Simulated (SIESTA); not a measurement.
**Energy of TlS along an even scaling of the cell**

System: TlS (Fm-3m, 2 atoms in the cell).
Method: Kohn-Sham DFT of a periodic cell, vdW-DF-cx, PseudoDojo 0.4 standard, converted to PSML, no spin polarisation (SIESTA 5.4.2).

The 7 runs differ only in the geometry, by an even scaling of the cell at fixed fractional positions. The structure was made by swapping elements on the sites of another compound; it need not be a known phase.

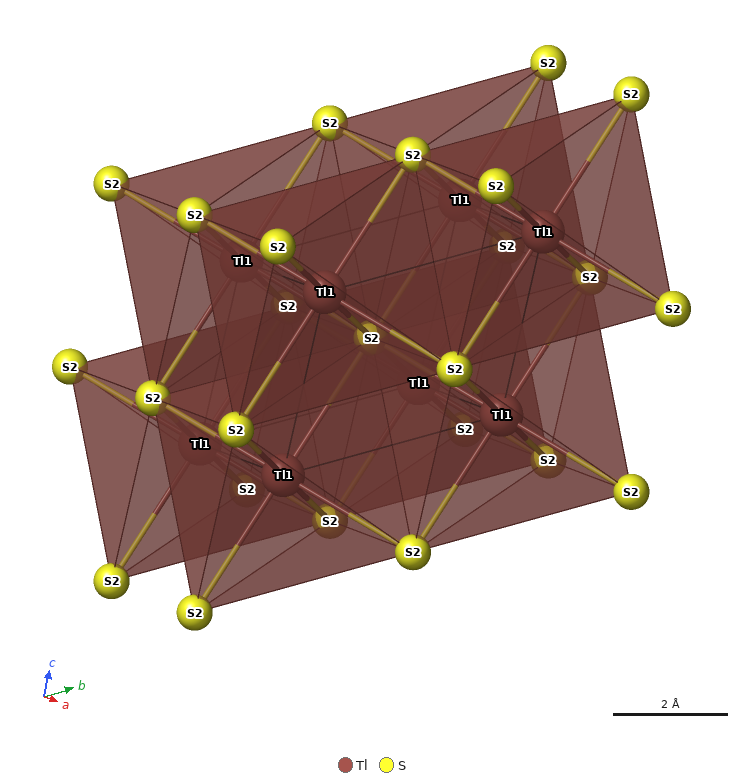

Figure 1. The structure of run 4 (polyhedral view of the reduced cell, seen slightly off an axis; polyhedra are completed across the faces of the cell; atoms are numbered from 1 in the order of the input).

### Input of run 4
```
SystemName                      TlS
SystemLabel                     TlS
NumberOfSpecies                 2
NumberOfAtoms                   2
%block ChemicalSpeciesLabel
  1  81 Tl
  2  16 S
%endblock ChemicalSpeciesLabel

LatticeConstant                 1.0 Ang
%block LatticeVectors
     0.0000450000     2.8968930000     2.8968930000
     2.8968930000     0.0000450000     2.8968930000
     2.8968930000     2.8968930000     0.0000450000
%endblock LatticeVectors
AtomicCoordinatesFormat         Fractional
%block AtomicCoordinatesAndAtomicSpecies
     0.0000000000     0.0000000000     0.0000000000  1  Tl
     0.5000000000     0.5000000000     0.5000000000  2  S
%endblock AtomicCoordinatesAndAtomicSpecies

%block kgrid.MonkhorstPack
    6   0   0  0.0
    0   6   0  0.0
    0   0   6  0.0
%endblock kgrid.MonkhorstPack
XC.Functional                   VDW
XC.Authors                      BH
PAO.BasisSize                   DZP
PAO.EnergyShift                 0.002 Ry
Mesh.Cutoff                     500 Ry
OccupationFunction              FD
ElectronicTemperature           0.05 eV
MaxSCFIterations                120
SCF.MustConverge                false
SCF.Mixer.Method                Pulay
SCF.Mixer.Weight                0.25
SCF.Mixer.History               8
SCF.DM.Tolerance                5.0e-05
SCF.H.Tolerance                 1.0e-03 eV
WriteForces                     true
Charge.Mulliken                 end
%block PAO.Basis
  Tl 4
  n=6 0 2
    6.858 0.000
  n=6 1 2
    9.500 0.000
  n=5 2 1
    4.696
  n=6 2 1
    9.500
%endblock PAO.Basis
```

Command:
```bash
siesta TlS.fdf > TlS.out 2>&1
```

Lattice vectors (Å) and fractional positions of run 4:
```
   0.000045    2.896893    2.896893
   2.896893    0.000045    2.896893
   2.896893    2.896893    0.000045
Tl  0.000000  0.000000  0.000000
S   0.500000  0.500000  0.500000
```

Run 5 differs from it as follows:
```diff
-     0.0000450000     2.8968930000     2.8968930000
-     2.8968930000     0.0000450000     2.8968930000
-     2.8968930000     2.8968930000     0.0000450000
+     0.0000452980     2.9160782810     2.9160782810
+     2.9160782810     0.0000452980     2.9160782810
+     2.9160782810     2.9160782810     0.0000452980
```

### Results, with one run withheld

```tsv
run	volume per atom (Å³)	free energy per atom, from the lowest run given (meV)	pressure (GPa)
1	22.852	15.84	3.79
2	23.338	6.59	2.36
3	23.824	1.45	1.06
4	24.310	0.00	−0.07
5	24.796	?	?
6	25.283	6.62	−2.01
7	25.769	13.94	−2.79
```

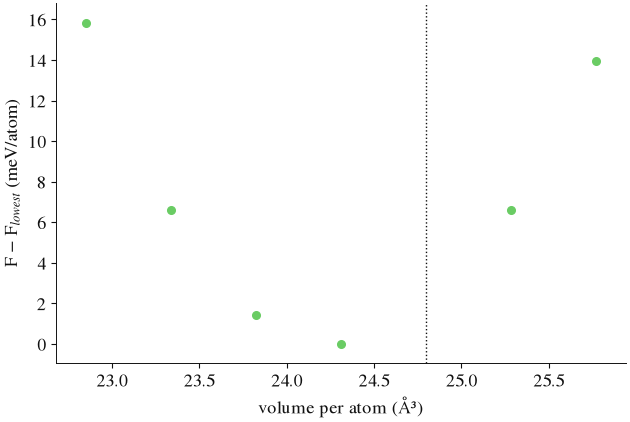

Figure 2. Free energy per atom of the runs given; the dotted line marks run 5.

What should run 5 give?

A cubic polynomial in V^(−2/3) (the Birch–Murnaghan form), fitted to the 6 runs given, misses them by at most 0.01 meV per atom. With x = V^(−2/3) − 0.11955 Å⁻², it reads F = 0.046218 + 339.01 x + 6.5289e+05 x² + 2.3744e+06 x³ (meV per atom). At run 5 it gives 1.85 meV per atom, and the run itself gives 1.85. The slope of the fit gives a pressure −dF/dV of −1.10 GPa there, and the run prints −1.11 GPa. The fit has its minimum at 24.271 Å³ per atom, where V d²F/dV² gives 54.4 GPa: the bulk modulus at this level, since symmetry fixes the shape and the positions.

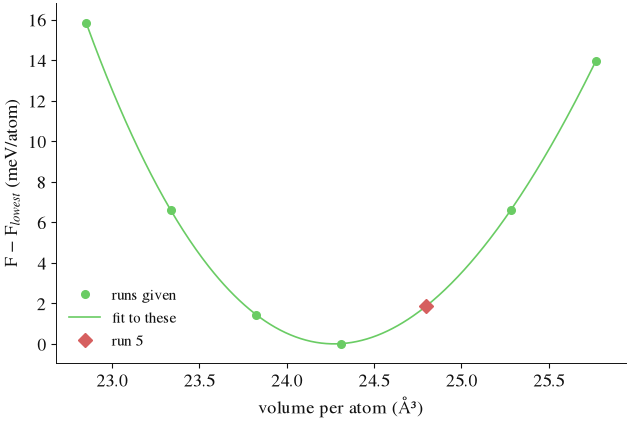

Figure 3. The fit and the withheld run.

### Some lines of the output (run 5)
```
[...]
outcell: Cell volume (Ang**3)        :     49.5927
stepf: Fermi-Dirac step function
siesta: Etot    =     -1953.189795
siesta: FreeEng =     -1953.202987
        iscf     Eharris(eV)        E_KS(eV)     FreeEng(eV)     dDmax    Ef(eV) dHmax(eV)
siesta: E_KS(eV) =            -1953.6805
siesta: E_KS - E_eggbox =     -1953.6805
siesta: Etot    =     -1953.680497
siesta: FreeEng =     -1953.693012
siesta:         Fermi =      -5.053757
siesta: Cell volume =         49.592661 Ang**3
    Orbital volume contribution        =           2.646459 eV
```

Notes on the run: xc_check: WARNING: Pseudopotential generated with GGA PBE functional. Points of doubt noted for this run: mulliken charges of long orbitals. Spin–orbit coupling is left out, which matters for Tl. The cell holds an odd number of electrons but the run has no spin polarisation, so it comes out as a metal. With a small basis of atomic orbitals these values can differ much from converged plane-wave results.

Run times: 7 timed runs behind this (vdW-DF-cx single point; inputs of 2 atoms) took 46 to 53 s of wall time each (median 48 s), on one thread of Arm Neoverse V1. The hosts were shared with other jobs, which can slow a run.
